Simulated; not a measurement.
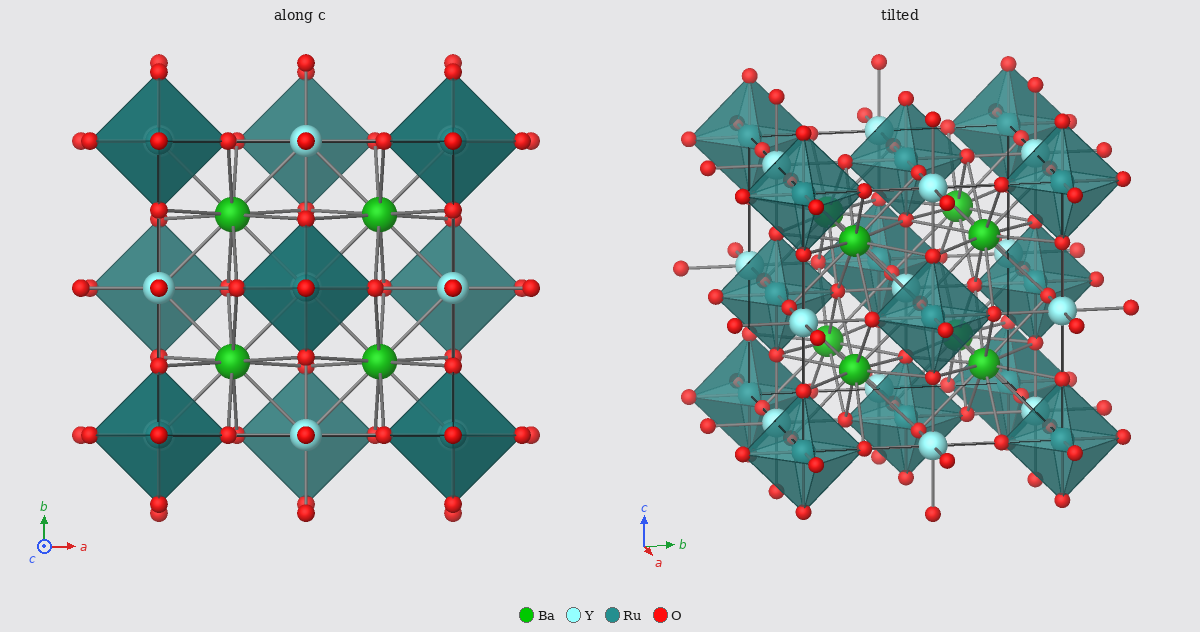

Structure drawing (polyhedral), viewed along the c axis and slightly off an axis. The conventional unit cell is drawn as a box. A few atoms beyond the faces are included.

Ba₂YRuO₆, space group Fm-3m (No. 225), a = 8.40 Å, b = 8.40 Å, c = 8.40 Å, α = 90.00°, β = 90.00°, γ = 90.00°.

Setup: DFT PBE, scalar-relativistic, plane waves, PAW; 420 eV cutoff, k-points about 0.22 Å⁻¹ apart, Gaussian smearing of 0.05 eV, collinear spins. The state is ferromagnetic, in a cell of 10 atoms.

What does the calculation say: metal or gapped?

A semiconductor at this level, with a gap of 0.16 eV on the k-mesh (the true edges may lie between mesh points, so the gap can be somewhat smaller).

The model was built from a structure type known for this compound. Relaxation method: unnamed code, DFT PBE, scalar-relativistic, plane waves, PAW.

Run time: the PBE cell relaxation behind this (10 atoms in its input) took 51 s on 8 threads (processor not recorded). Launch command: `dft run input.yaml --threads 8 --pin off --max-ram 12288MiB --backend cpu --events-out ev --progress --plain --runs-dir out`. The program was a development build.
